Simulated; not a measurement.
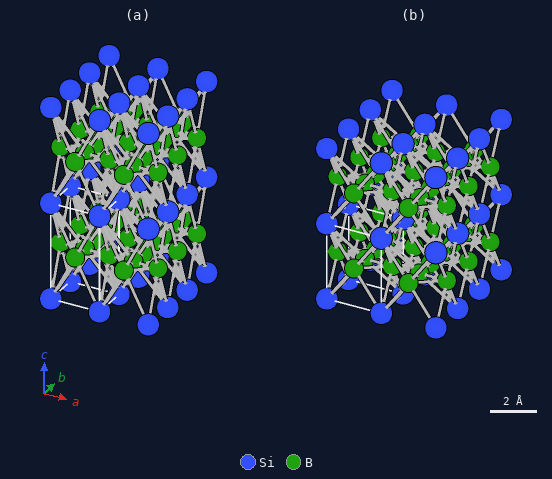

The structure of crystalline SiB3 (a generated structure, set up in P6/mmm) (coarse preliminary run) before (left) and after (right) a relaxation, at one scale.

Style: ball-and-stick. Shown: the cell of the calculation, repeated 2 × 3 × 2 with one cell outlined, slightly off an axis.

Computed with DFT PBE, scalar-relativistic, plane waves, PAW. (plane-wave cutoff 420 eV; k-point mesh 6 × 6 × 4; occupations gaussian; smearing width 0.1 eV; no spin polarisation; cell and atoms relaxed; force threshold 0.04 eV/Å; at most 70 steps)

### What changed between the two?

No atom moves by more than 0.005 Å relative to the cell. The volume changes by −1.6 %, with a = b 3.064 → 3.429 Å (+11.9 %), c 4.315 → 3.390 Å (−21.4 %). Among the contacts that change: Si–Si 3.064 → 3.429 Å, B–Si 2.646 → 2.411 Å, B–B 1.532 → 1.715 Å. The space group stays P6/mmm (No. 191). Over 9 accepted moves (11 points after the start) the energy falls by 2.203 eV per cell of the calculation. All forces vanish by symmetry, so only the cell relaxes. The pressure goes from 45.65 to 0.02 GPa. The SCF was repeated twice at an unchanged geometry on a basis and grid sized afresh for the cell, which shifted the energy by 25.9 meV per cell of the calculation at most. Cost: 7.8 s on 1 thread of Arm Neoverse V2, on a shared host, peak memory 0.28 GiB.
